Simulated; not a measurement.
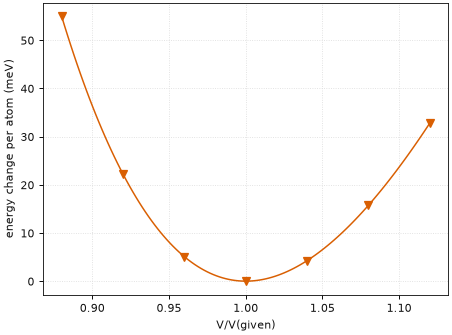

Plotted: energy change per atom against V/V(given).

How it was computed, with an electronic-structure code: plane-wave DFT, scalar-relativistic PAW made under PBE with cores redone for the functional, no dispersion; the given relaxed cell is scaled uniformly, energy at zero smearing counts from the unscaled cell, pressure at the given Fermi-Dirac smearing is positive in compression. Level: BLYP, no spin polarisation.

Question: For which of these solids was it computed?
A. Ir, P6/mmm (No. 191), 15.8 Å³/atom
B. Al, P6_3/mmc (No. 194), 17.6 Å³/atom
C. Tl, Im-3m (No. 229), 35.6 Å³/atom

Answer: B, Al: energy change per atom from 0.00 meV to 54.97 meV, V0 17.64 Å³/atom, B0 52.7 GPa. The others give: Ir, energy change per atom from 0 meV to 243 meV, V0 15.74 Å³/atom, B0 271 GPa; Tl, energy change per atom from 0.00 meV to 36.36 meV, V0 35.5 Å³/atom, B0 18 GPa.

Timing: 21 timed runs behind this (BLYP equation of state) took 0.59 to 2.5 s of wall time each (median 0.91 s), on 2 threads of various Intel Xeon processors. The hosts were shared, so the times are rough. The program was a development build.
